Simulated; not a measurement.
System: Cd₂SeS (ordered alloy on zincblende lattice), space group P-4m2 (No. 115), 4 atoms in the cell, relaxed with r2SCAN; a = 4.248 Å, c = 6.001 Å (tetragonal axes). Starting point: HSE06, built-in PAW set, no spin polarisation, no spin-orbit coupling, 4×4×2 k mesh, 420 eV cutoff, fixed occupations. Many-body step: G0W0 with empty bands 407, screening cutoff 140 eV and frequency treatment contour deformation.

In HSE06 the smallest gap over these k points is 1.73 eV, with direct gaps of 1.73 eV at Γ, 4.03 eV at R and 5.11 eV at Z.

### What does G0W0 give?

Over the k points that were corrected, the smallest gap goes from 1.73 eV in HSE06 (direct at Γ) to 2.02 eV in G0W0 (direct at Γ), a change of +0.29 eV (+16 %). Counted from the valence top, the lowest empty level moves by +0.29 eV at Γ, +0.34 eV at R and +0.29 eV at Z; over the 6 points that were corrected the shifts run from +0.24 to +0.38 eV: a spread of 0.14 eV on a mean of 0.31 eV, so one scissor shift describes this level only roughly. Only two empty levels a point were corrected, so a higher one could drop under them. The top filled level also moves against the valence top, by −0.11 eV at M. The quasiparticle weight (renormalisation factor) lies between 0.76 and 0.81 for the top filled and first empty levels.

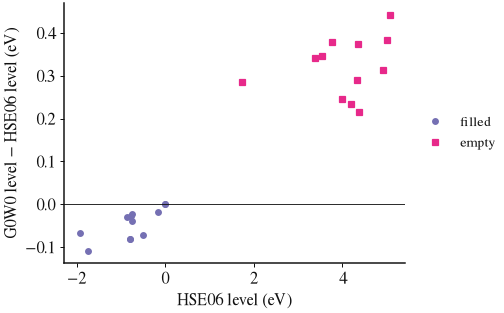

Change of each level from HSE06 to G0W0 against its HSE06 energy, both sets counted from their own valence top.

| k point | HSE06 direct gap (eV) | G0W0 direct gap (eV) |
| --- | --- | --- |
| Γ | 1.73 | 2.02 |
| R | 4.03 | 4.45 |
| Z | 5.11 | 5.48 |

The k mesh is coarse (spacing up to 0.52 Å⁻¹), so the values aren't converged, least of all with exact exchange. The filled d shell of Cd makes GW gaps converge slowly, so they lie under their value at the basis limit. Spin-orbit coupling is left out, which matters for Se. The PAW data sets were made with another functional. The cell was built by a generator and needn't be a form met in nature. Bands, cutoffs and mesh are finite, so these values aren't at the basis limit.

The run behind this (4 atoms in its input) needed 10 min on 2 threads of Arm Neoverse V1, with a peak memory of 1.8 GiB. Command: `dft run input.yaml --threads 2 --pin off --max-ram 3686MiB --backend cpu --events-out ev --progress --plain --runs-dir out`. The host was shared with other jobs. The program was a development build.
